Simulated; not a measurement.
Geometry optimisation.

Program: an electronic-structure code.

```
crystal:
  lattice:
    - [4.0912552071, 2.3620872951, 6.9772354751]
    - [-4.0912552071, 2.3620872951, 6.9772354751]
    - [0.0, -4.7241745901, 6.9772354751]
  atoms:
    - { symbol: Br, position: [0.01019, 0.65361, 0.01019] }
    - { symbol: Br, position: [0.01019, 0.01019, 0.65361] }
    - { symbol: Br, position: [0.65361, 0.01019, 0.01019] }
    - { symbol: Br, position: [0.98981, 0.34639, 0.98981] }
    - { symbol: Br, position: [0.34639, 0.98981, 0.98981] }
    - { symbol: Br, position: [0.98981, 0.98981, 0.34639] }
    - { symbol: Br, position: [0.22118, 0.6306, 0.22118] }
    - { symbol: Br, position: [0.22118, 0.22118, 0.6306] }
    - { symbol: Br, position: [0.6306, 0.22118, 0.22118] }
    - { symbol: Br, position: [0.77882, 0.3694, 0.77882] }
    - { symbol: Br, position: [0.3694, 0.77882, 0.77882] }
    - { symbol: Br, position: [0.77882, 0.77882, 0.3694] }
basis:
  ecutwfc: 420
kpoints:
  mp_grid: { grid: [3, 3, 3] }
hamiltonian:
  xc: pbesol
scf:
  occupations: { method: gaussian, width: 0.1 }
  lower_state_search: "off"
output:
  forces: true
  stress: true
  eigenvalues: true
relax:
  adjacent_minimum: "off"
  f_tol: 0.04
  max_steps: 70
  cell: { stress_tol: 0.4 }
```

Q: How does the optimisation go?

A: The optimisation met its thresholds at geometry 10, counting the start as the first. The energy fell by about 480 meV/atom from the first step to the last. The largest force component goes from about 1.2 eV/Å at the start to 0.02 eV/Å at the end, with a peak of 2.5 eV/Å at step 3. The volume grows from 33.7 to 36.8 Å³ per atom (+9 %), overshooting to 38.0 at step 8, as the pressure goes from 1.9 GPa to about 0 GPa.

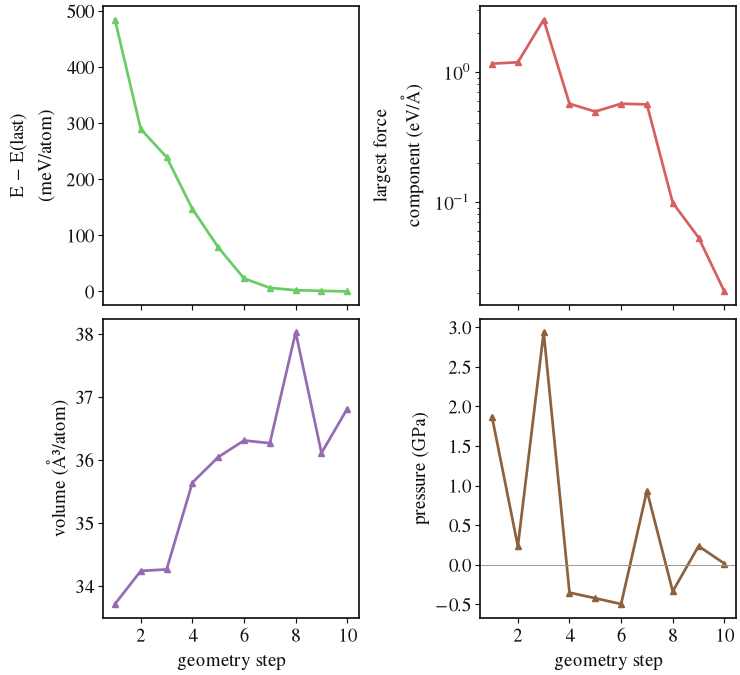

History of the run, step by step. Atoms and cell relax. A closing SCF on a freshly chosen basis isn't drawn.

Timing: the PBEsol cell relaxation behind this (12 atoms in its input) needed 1.8 min of wall time on one thread (processor not recorded). The program was a development build.
